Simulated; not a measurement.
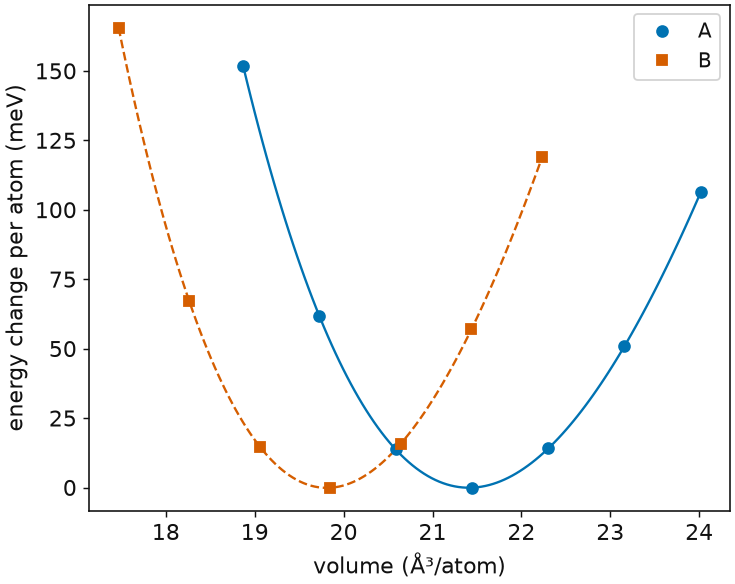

The figure compares two calculations of the energy against volume, each curve from its own zero. The first is for Ta, space group Pm-3m (No. 221).

The cell holds 1 atom.

Computed with an electronic-structure code: plane-wave DFT, scalar-relativistic PAW made under PBE with cores redone for the functional, no dispersion; the given relaxed cell is scaled uniformly, energy at zero smearing counts from the unscaled cell, pressure at the given Fermi-Dirac smearing is positive in compression. Level: PBEsol, no spin polarisation.

- wave cutoff: 420 eV
- smearing width: 0.1 eV
- k mesh: 13×13×13

In the second, the level changes from PBEsol to BLYP, each curve being scaled from that level's own relaxed cell.

Which of A and B is the second calculation, and what did the change do?

A. The equilibrium volume rises from 19.81 to 21.41 Å³/atom (+8.1 %) and the bulk modulus falls from 156 to 130 GPa (−17 %).

V0 and the bulk modulus come from third-order Birch–Murnaghan fits.

Wall times: BLYP equation of state (7 runs), 0.67 to 0.95 s each on 2 threads of Intel Xeon Platinum 8488C (Sapphire Rapids); PBEsol equation of state (7 runs), 0.76 to 1 s each on 2 threads of Arm Neoverse V1. Each time covers all that its run computed. The hosts were shared, so the times are rough. The program was a development build.
